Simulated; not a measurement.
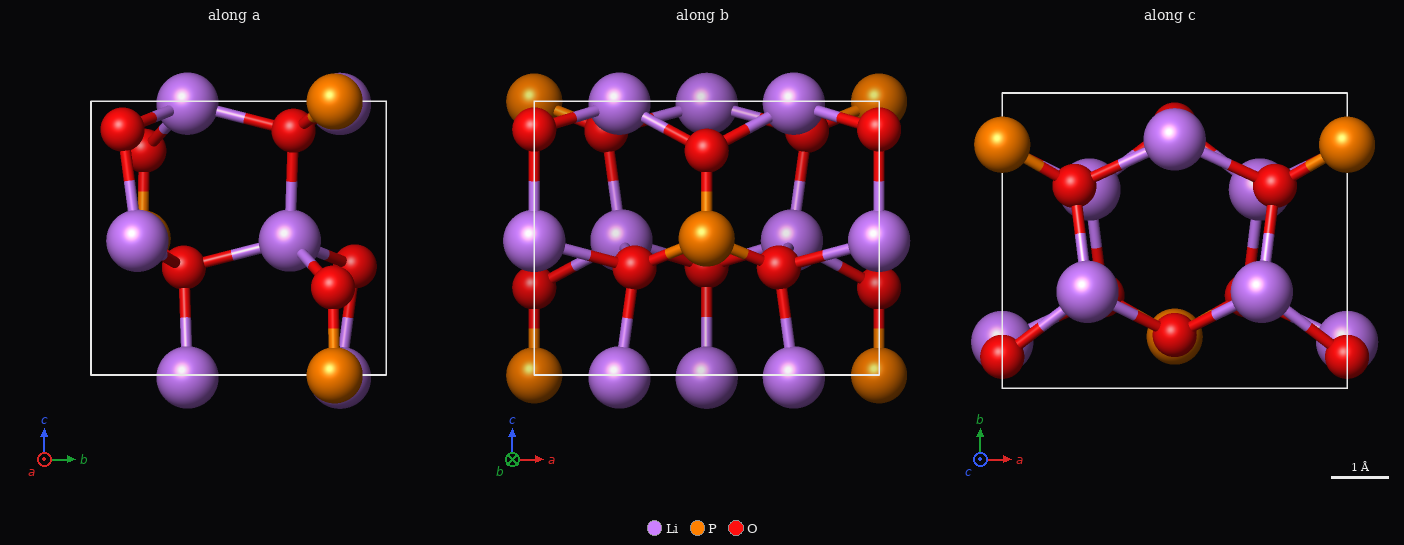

The image is a ball-and-stick drawing of a crystal, viewed along the a axis, along the b axis and along the c axis. The wireframe shows the conventional unit cell.

Cell: a = 6.12 Å, b = 5.24 Å, c = 4.86 Å, α = 90.00°, β = 90.00°, γ = 90.00°.

What composition does the cell have?

Answer. Li3PO4. The cell holds 6 Li, 2 P, 8 O, counting shared atoms by their share.

Space group?

Answer. Pmn2_1 (No. 31).

What is the coordination of O?

Answer. Each O has three Li and one P in a distorted tetrahedral arrangement (about 1.9 to 2.0 Å to Li, 1.6 Å to P).

What extended units do the bonds make?

Answer. With all bonds counted the structure is a three-dimensional framework. Leaving out the bonds to Li, what remains is separate PO4 groups.

The cell started as a structure as deposited in the Crystallography Open Database. Earlier steps of the study may have refined or changed the cell and positions. It was run through an electronic-structure code as a DFT input.

The run behind this (16 atoms in its input) needed 73 s of wall time on one thread of Arm Neoverse V1. Command: `dft run input.yaml --threads 1 --pin off --max-ram 2560MiB --backend cpu --events-out ev --progress --plain --runs-dir out`. The host was shared with other jobs. The program was a development build.
